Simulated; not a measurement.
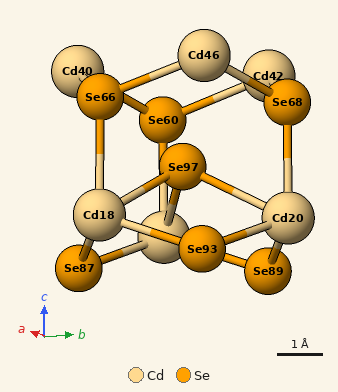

This is the input geometry for a relaxation of a defect cell of composition Cd48Se49 (cell charge +1). Style: ball-and-stick. Shown: the atoms within 5.0 Å of the atom that moves most (axes of the cell of the calculation (origin shifted)), from a free direction.

Level of theory: DFT, PBEsol, PAW, plane waves.

Settings: plane-wave cutoff 420 eV; k-point mesh 1 × 1 × 1; mesh shifted by (0.25, 0.25, 0.25); collinear spin; atoms relaxed in a fixed cell; force threshold 0.03 eV/Å; at most 80 steps.

```xyz
97
Lattice="12.9067 0.0000 0.0000 0.0000 14.9033 0.0000 0.0000 0.0000 14.0415" Properties=species:S:1:pos:R:3 pbc="T T T"
Cd   12.8718    2.4852   14.0400
Cd   12.8956    2.4672    7.0338
Cd    4.3171    2.4989   14.0269
Cd    4.2780    2.4866    7.0211
Cd    2.1365    6.1862    0.0142
Cd    2.1686    6.2091    6.9817
Cd   12.8635    9.9475   14.0410
Cd   12.8961    9.9428    7.0375
Cd    8.6001    2.5065   14.0238
Cd    8.5839    2.4987    7.0284
Cd    6.4479    6.1895   14.0296
Cd    6.4333    6.2224    7.0360
Cd    4.3394    9.8979    0.0037
Cd    4.3007    9.9303    7.0337
Cd    2.1509   13.6803    0.0140
Cd    2.1692   13.6728    7.0283
Cd   10.7643    6.2161   14.0126
Cd   10.7502    6.2324    7.0224
Cd    8.6138    9.9382   14.0299
Cd    8.6234    9.9513    7.0512
Cd    6.4593   13.6826    0.0223
Cd    6.4764   13.6516    7.0250
Cd   10.7163   13.6697    0.0008
Cd   10.7130   13.6726    7.0252
Cd    2.1504    1.2613    3.5152
Cd    2.1380    1.2466   10.5547
Cd   12.8786    4.9437    3.5142
Cd    0.0147    4.9912   10.5531
Cd    6.4296    1.2353    3.5389
Cd    6.4334    1.2070   10.5616
Cd    4.3031    4.9701    3.5257
Cd    4.3015    4.9502   10.4953
Cd    2.1707    8.7014    3.5205
Cd    2.1555    8.6650   10.5321
Cd   12.9019   12.4504    3.4986
Cd    0.0207   12.3905   10.5290
Cd   10.7330    1.2322    3.5311
Cd   10.7405    1.2483   10.5492
Cd    8.5611    4.9856    3.5032
Cd    8.5923    4.9471   10.5649
Cd    6.4412    8.7101    3.5210
Cd    6.4191    8.7043   10.5610
Cd    4.3066   12.3970    3.5020
Cd    4.2978   12.4069   10.5214
Cd   10.7467    8.6731    3.4700
Cd   10.7522    8.7177   10.5060
Cd    8.5830   12.4276    3.5226
Cd    8.5964   12.4345   10.5824
Se   12.8943    2.4847    2.6529
Se    0.0201    2.4988    9.6745
Se    4.2949    2.4819    2.6653
Se    4.2755    2.4806    9.6480
Se    2.1446    6.2378    2.6512
Se    2.1092    6.1808    9.6779
Se    0.0023    9.9245    2.6008
Se    0.0416    9.9451    9.6483
Se    8.6229    2.4640    2.6420
Se    8.5735    2.4354    9.6619
Se    6.4624    6.2355    2.6350
Se    6.4554    6.1989    9.6722
Se    4.3053    9.9560    2.6620
Se    4.2986    9.9237    9.6990
Se    2.1339   13.6604    2.6471
Se    2.1555   13.7235    9.6661
Se   10.7582    6.2264    2.6653
Se   10.7728    6.2613    9.6770
Se    8.6117    9.9401    2.6671
Se    8.6316    9.9307    9.6523
Se    6.4480   13.6630    2.6517
Se    6.4502   13.6460    9.6988
Se   10.7870   13.6386    2.6579
Se   10.7798   13.6642    9.6738
Se    2.1713    1.2400    6.1341
Se    2.2006    1.2615   13.1601
Se   12.9038    4.9252    6.1355
Se   12.8818    4.9633   13.1873
Se    6.4684    1.2495    6.1623
Se    6.4741    1.2469   13.1518
Se    4.3198    4.9473    6.1328
Se    4.3080    4.9587   13.1763
Se    2.1696    8.6730    6.1482
Se    2.1410    8.6971   13.1711
Se   12.8922   12.4230    6.1579
Se   12.8534   12.4389   13.1723
Se   10.7556    1.2342    6.1756
Se   10.7723    1.2344   13.1513
Se    8.5973    4.9745    6.1298
Se    8.6098    4.9905   13.1577
Se    6.4499    8.6939    6.1643
Se    6.4399    8.6802   13.1945
Se    4.3179   12.4113    6.1191
Se    4.2872   12.4114   13.1574
Se   10.7510    8.6693    6.1539
Se   10.7475    8.6745   13.1491
Se    8.5972   12.4326    6.1319
Se    8.6167   12.4009   13.2104
Se    8.6263    7.4484    8.3127
```

Predict the outcome.

Answer. Se97 moves most: 1.52 Å along [3 −1 2]. By element the largest moves are Se 1.52 Å, Cd 0.45 Å. The cell stays as it was. Among the contacts that change: Cd46–Se66 2.593 → 4.306 Å, Se89–Se97 3.302 → 4.818 Å, Cd12–Se97 2.818 → 4.093 Å, Cd20–Se97 2.803 → 3.849 Å. New near contacts form, among them: Cd46–Se97 (3.31 → 2.65 Å). Near contacts open, among them: Cd12–Se97 (2.82 → 4.09 Å), Cd20–Se97 (2.80 → 3.85 Å), Cd46–Se66 (2.59 → 4.31 Å). The energy falls by 1.899 eV per cell of the calculation in 14 geometry steps. Largest force component: 0.69 eV/Å at the start, 0.018 eV/Å at the end. The program noted that the starting moments weren't kept.

After the run, drawn alike:

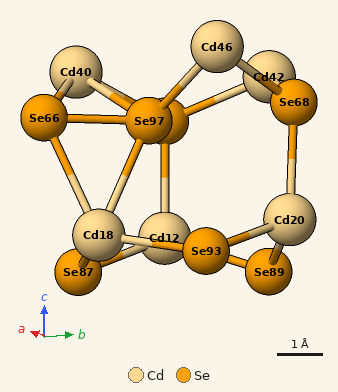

Limits of the set-up: the cell is charged, on a uniform background, and energies carry no finite-size correction.

The PBEsol relaxation behind this (97 atoms in its input) needed 46 s of wall time on one NVIDIA GB200 GPU, with 8 threads of Arm Neoverse V2. Command: `dft run in.yaml --threads 8 --pin off --max-ram 118750MiB --runs-dir r --events-out ev --progress --plain --backend cuda --devices 0, --max-vram 170GiB`. The host was shared, so the time is rough. The program was a development build.
